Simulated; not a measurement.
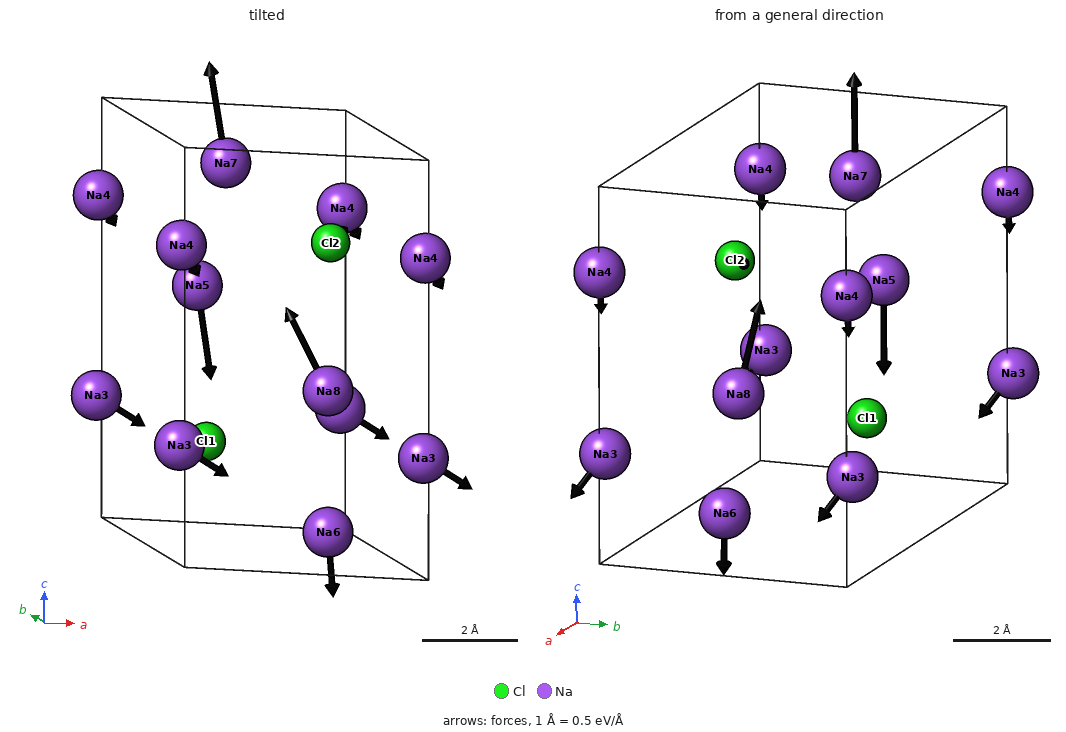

Crystal structure, spheres-only style, seen slightly off an axis and from a general direction. Thin lines show the simulation cell, with boundary atoms drawn in all their periodic places. The arrows are the computed forces on the atoms.

System: Na3Cl. Calculation details: DFT, PAW plane waves, r2SCAN; a kinetic-energy cutoff of 500 eV, k-grid 4×4×2, Fermi-Dirac smearing of 0.1 eV, no spin polarisation.

### Do the forces show a relaxed structure?

No. The atoms still feel forces of up to about 0.9 eV/Å, far above a usual threshold of 0.01 to 0.03 eV/Å.

This is a generated cell, made by putting these elements into a known structure type (the compound may or may not exist in this form), with the atoms shaken, not relaxed. The program was used for an electronic-structure calculation on it.

Run time: the run behind this (8 atoms in its input) took 56 s of wall time on one thread of Arm Neoverse V1. The host was shared with other jobs. The program was a development build.
